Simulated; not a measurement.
Consider this structure, BW2.

```yaml
crystal:
  lattice:
    - [5.47217, 0.00000, 0.00000]
    - [0.00000, 5.47217, 0.00000]
    - [0.00000, 0.00000, 5.47217]
  atoms:
    - { symbol: B, position: [0.00000, 0.00000, 0.00000] }
    - { symbol: W, position: [0.25000, 0.75000, 0.75000] }
    - { symbol: W, position: [0.25000, 0.25000, 0.75000] }
    - { symbol: B, position: [0.00000, 0.50000, 0.50000] }
    - { symbol: W, position: [0.25000, 0.25000, 0.25000] }
    - { symbol: W, position: [0.25000, 0.75000, 0.25000] }
    - { symbol: B, position: [0.50000, 0.00000, 0.50000] }
    - { symbol: W, position: [0.75000, 0.75000, 0.25000] }
    - { symbol: W, position: [0.75000, 0.25000, 0.25000] }
    - { symbol: B, position: [0.50000, 0.50000, 0.00000] }
    - { symbol: W, position: [0.75000, 0.25000, 0.75000] }
    - { symbol: W, position: [0.75000, 0.75000, 0.75000] }
```

It is based on coordinates from a relaxation with DFT PBE, scalar-relativistic, plane waves, PAW; the starting structure was generated, so it need not be a known form of this composition.

> Predict the first 2 clear peaks of the X-ray G(r) with σ = 0.08 Å, and name the atom pairs.

1. 2.37 Å: B–W at 2.37 Å
2. 2.74 Å: W–W at 2.74 Å

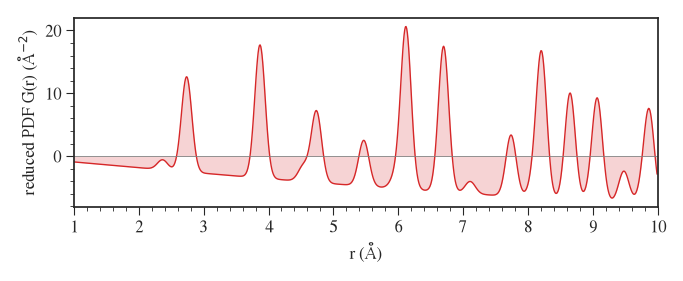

Computed X-ray G(r), with each pair weighted by the product of the atomic numbers (X-ray weights at Q = 0) and a uniform peak width σ = 0.08 Å, damped by exp(−(Q_damp r)²/2) with Q_damp = 0.060 Å⁻¹.

Cost: the PBE cell relaxation behind this (3 atoms in its input) took 22 s of wall time on one thread (processor not recorded). The program was a development build.
